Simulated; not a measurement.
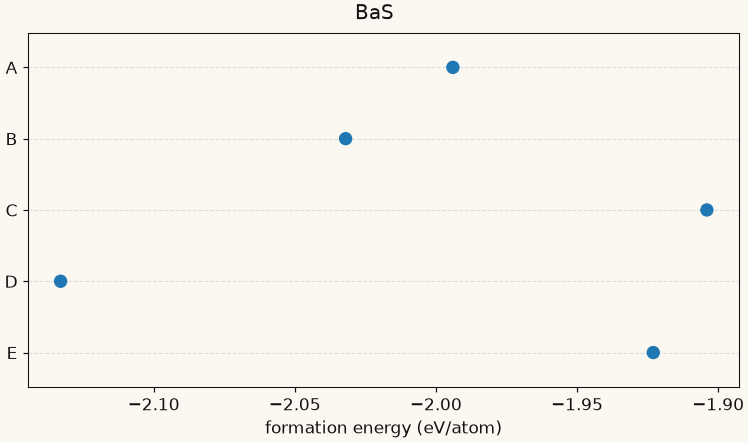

The picture above shows the formation energy of each starting structure type for BaS. The labels are replaced by letters. In alphabetical order the cases are: CrB type; CuAu (L1_0); FeO type; nickel arsenide type; zinc blende type.

How it was computed, with an electronic-structure code: a formula put on the sites of a structure type, uncorrected energy per atom over the elements' standard states (H N O F Cl as gases), plane-wave PAW DFT, cell and atoms relaxed at 0 K and 0 GPa, spin start parallel or as listed, metals to 4 meV/atom. Level: PBE, no spin polarisation.

- wave cutoff: 420 eV

The names give the starting types; a cell can relax into another structure.

**Which letter stands for which starting structure type?**

A: CrB type (−1.994 eV/atom); B: nickel arsenide type (−2.032 eV/atom); C: zinc blende type (−1.904 eV/atom); D: FeO type (−2.133 eV/atom); E: CuAu (L1_0) (−1.923 eV/atom).

Time and hardware: 5 timed runs behind this (PBE cell relaxation; inputs of 2 to 4 atoms) needed 4.5 to 85 s of wall time each (median 7.3 s), on one thread of Arm Neoverse V2. The hosts were shared, so the times are rough. The program was a development build.
